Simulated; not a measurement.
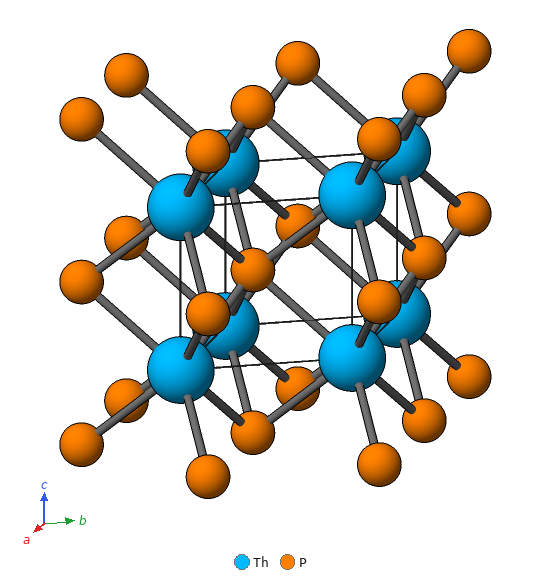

A ball-and-stick rendering, viewed slightly off an axis. The box is the conventional unit cell; atoms on or close to its faces, edges and corners are drawn wherever they repeat. Some atoms of the next cells are drawn as well. Cell: a = 3.97 Å, b = 3.97 Å, c = 3.76 Å, α = 90.00°, β = 90.00°, γ = 120.00°.

The structure was taken from a structure type filled with these elements by a generator (whether the compound takes this form wasn't checked). Earlier steps of the study may have refined or changed the cell and positions. It was run through an electronic-structure code as a DFT input.

### Summary of the structure:

Chemical formula ThP. It belongs to space group P-6m2 (No. 187) and has a primitive hexagonal lattice. In terms of structure types, this is tungsten carbide (WC) type. Content of the cell: 1 Th, 1 P (Z = 1). Around each Th lie six P in a trigonal prismatic arrangement at about 3.0 Å. The coordination shell of P holds six Th in a trigonal prismatic arrangement at about 3.0 Å. The bonds build a three-dimensional framework.

All computed values are from the program, DFT r2SCAN, scalar-relativistic, plane waves, PAW. Settings: a cutoff energy of 500 eV, the zone sampled with 10×10×10 points, Gaussian smearing of 0.05 eV, no spin polarisation.

### Classify it as metallic or gapped, with the value.

No gap: in this calculation bands cross the Fermi level.

### Give the Bader charge of each element.

Th +1.67 e; P -1.67 e.

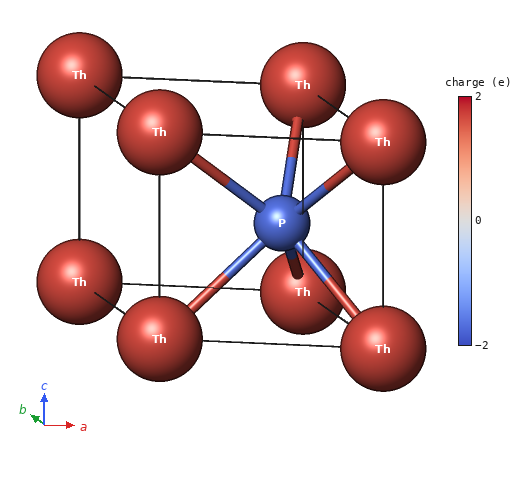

The atoms coloured by those charges. The run's cell of 2 atoms is drawn.

### Is this the optimised geometry for these settings?

Yes. All forces vanish to within 0.01 eV/Å. The pressure is 0.0 GPa, close to zero.

Cost: a run of the r2SCAN single point behind this (2 atoms in its input) took 40 s (wall time) on 2 threads of Arm Neoverse V1, with a peak memory of 0.52 GiB. Launch command: `dft run input.yaml --threads 2 --pin off --max-ram 3072MiB --backend cpu --events-out ev --progress --plain --runs-dir out`. The host was shared with other jobs. The program was a development build.
